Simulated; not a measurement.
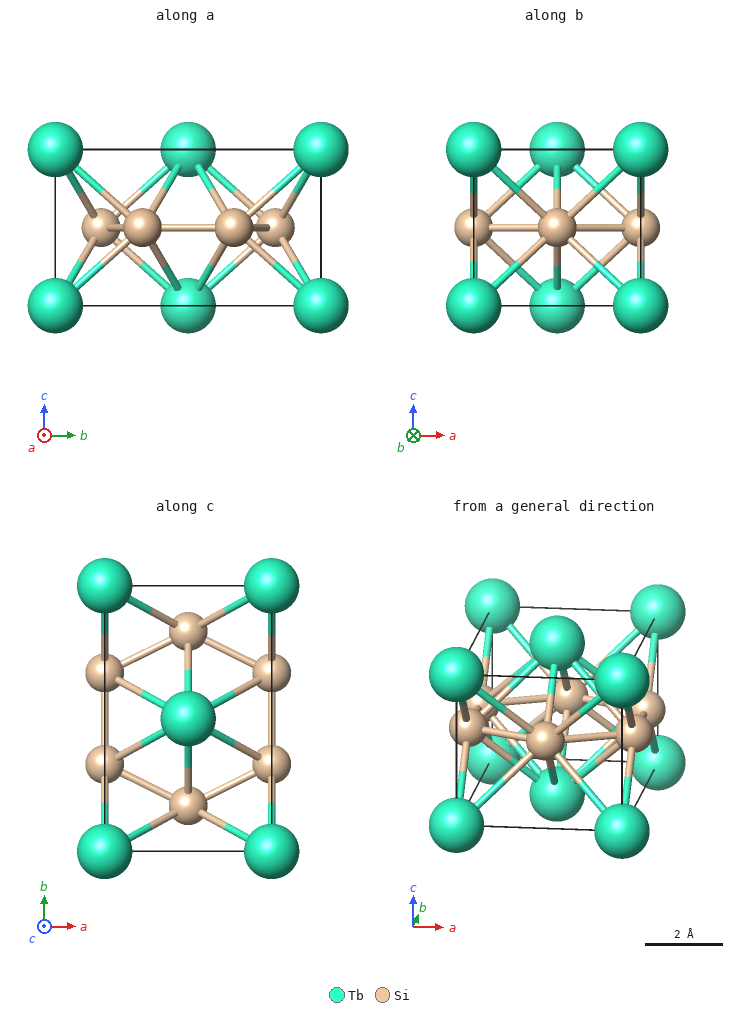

Ball-and-stick model, viewed along the a axis, along the b axis, along the c axis and from a general direction. The edges of the conventional unit cell are marked.

Edges and angles: a = 4.370 Å, b = 6.954 Å, c = 4.087 Å, α = 90.00°, β = 90.00°, γ = 90.00°.

Pairs joined by sticks: Si–Si up to 2.58 Å, Si–Tb up to 3.86 Å (cut-off distances).

Question: What ratio of elements does the structure have?

Answer: TbSi2. The cell holds 2 Tb, 4 Si, counting shared atoms by their share.

Question: Which Bravais lattice does it have?

Answer: Base-centred orthorhombic.

Question: What is the topology of the bonding, in broad terms?

Answer: The bonds build a three-dimensional framework.

The initial geometry was a structure type known for this compound. The cell was then strained or its atoms displaced on purpose. It was set up as input for a calculation with the program.

Time and hardware: the PBE+U fixed-volume relaxation behind this (6 atoms in its input) was stopped at its time limit after 2.7 min of wall time on 2 threads of Arm Neoverse V1, with a peak memory of 0.95 GiB. The host was shared, and the program was a development build.
